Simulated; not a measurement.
System: GdZn, space group Pm-3m (No. 221) (cell built by us, not taken from a database).

Input file:
```
crystal:
  lattice:
    - [3.6180013998, 0.0, 0.0]
    - [0.0, 3.6180013998, 0.0]
    - [0.0, 0.0, 3.6180013998]
  atoms:
    - { symbol: Gd, position: [0.0, 0.0, 0.0], spin: 8.01 }
    - { symbol: Zn, position: [0.5, 0.5, 0.5] }
basis:
  ecutwfc: 420
  ecutrho_ratio: 4
kpoints:
  mp_grid: { grid: [8, 8, 8] }
  band_path:
    path:
      - [[0.0, 0.0, 0.0], [0.0, 0.5, 0.0], [0.5, 0.5, 0.0], [0.0, 0.0, 0.0], [0.5, 0.5, 0.5], [0.0, 0.5, 0.0]]
      - [[0.5, 0.5, 0.5], [0.5, 0.5, 0.0]]
    npoints: 6
hamiltonian:
  xc: pbe
  hubbard: { sites: [{ species: Gd, l: f, u_eff: 7.0 }] }
scf:
  occupations: { method: gaussian, width: 0.05 }
  lower_state_search: "off"
output:
  forces: true
  stress: true
  eigenvalues: true
  populations: true
  hubbard: { sites: [{ species: Gd, l: f }] }
  eigenstates:
    nscf_kmesh: { grid: [8, 8, 8] }
    top_band: c34
    exchange_couplings: { magnetic: [{ site: 0 }] }
    magnetocrystalline_anisotropy: {}
magnetization:
  spin_polarized: true
checkpoint:
  read: start.run
  write: ck
  compress: false
  write_wavefunctions: false
  write_every: 100000
```

Command:
```bash
dft run input.yaml --threads 4 --pin off --max-ram 9216MiB --backend cpu --events-out ev --progress --plain --runs-dir out
```

Computed with an electronic-structure code: plane-wave density functional theory, PAW datasets, Gaussian smearing 0.05 eV: exchange couplings of a collinear magnet by the force theorem, energy is minus the sum of J e_i.e_j over ordered pairs of unit vectors (each pair twice, positive J parallel). Level: PBE+U, collinear spin. Hubbard U_eff: Gd 7 eV. The state reached is ferromagnetic.

- PAW set: soft_2
- wave cutoff: 420 eV
- k mesh: 8×8×8

Describe the result: the exchange couplings J of atom 1 (Gd) to its nearest 10 shells of magnetic neighbours. The cases: 3.62 Å; 5.12 Å; 6.27 Å; 7.24 Å; 8.09 Å; 8.86 Å; 10.23 Å; 10.85 Å 1; 10.85 Å 2; 11.44 Å.

The nearest shell has J = 2.53 meV, which favours parallel moments. The least value, −0.637 meV, is that of 5.12 Å, and the largest, 2.530 meV, that of 3.62 Å. The partner atom is 1 in every case.

```tsv
neighbour shell	exchange coupling J (meV)	number of such neighbours	partner atom
3.62 Å	2.530	6	1
5.12 Å	-0.637	12	1
6.27 Å	0.021	8	1
7.24 Å	-0.317	6	1
8.09 Å	0.195	24	1
8.86 Å	0.063	24	1
10.23 Å	0.356	12	1
10.85 Å 1	0.132	6	1
10.85 Å 2	-0.071	24	1
11.44 Å	-0.034	24	1
```

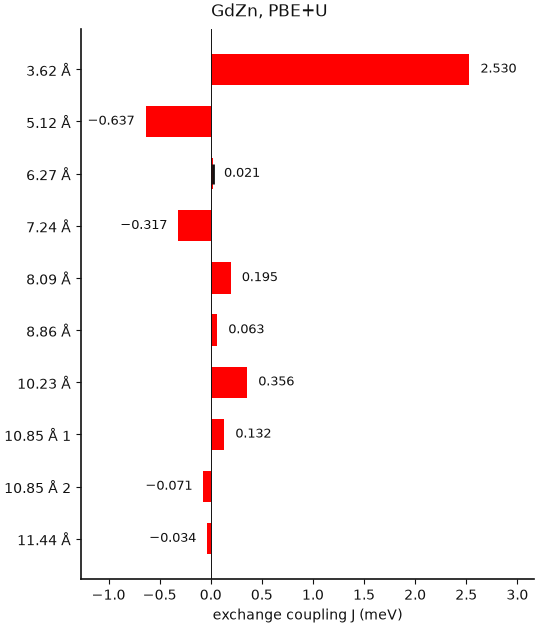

Limits of the calculation: a known weakness of the program can leave such a cell on a higher state; couplings not converged in the mesh; filled bands differ between k-points; no spin-orbit coupling, which matters for these elements; not tested for a lower state; state of the open shells carried from another run.

The run behind this (2 atoms in its input, 2 SCF iterations) took 65 s of wall time on 4 threads of Intel Xeon Platinum 8259CL (Skylake/Cascade Lake), with a peak memory of 1.5 GiB. The host was shared with other jobs. The program was a development build.
